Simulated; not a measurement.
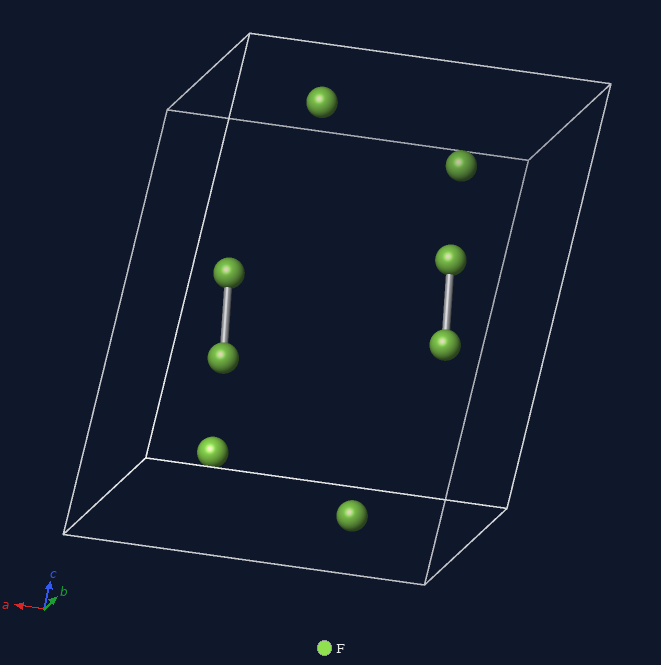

Crystal structure, ball-and-stick style, seen from a general direction. The lines enclose the conventional unit cell; boundary atoms appear with their images. Cell: a = 6.181 Å, b = 3.637 Å, c = 7.718 Å, α = 90.00°, β = 103.32°, γ = 90.00°.

Explain the picture.

- The element is fluorine.
- Space group C2/c (No. 15), lattice base-centred monoclinic.
- The cell holds eight atoms.
- Each F has one F at about 1.4 Å.
- The bonds build separate F2 groups.

The cell started as a structure based on an entry of the Crystallography Open Database. Earlier steps of the study may have refined or changed the cell and positions. The program was used for an electronic-structure calculation on it.

Cost: the RPBE equation of state behind this (4 atoms in its input) took 2.9 s of wall time on 2 threads (processor not recorded). The program was a development build.
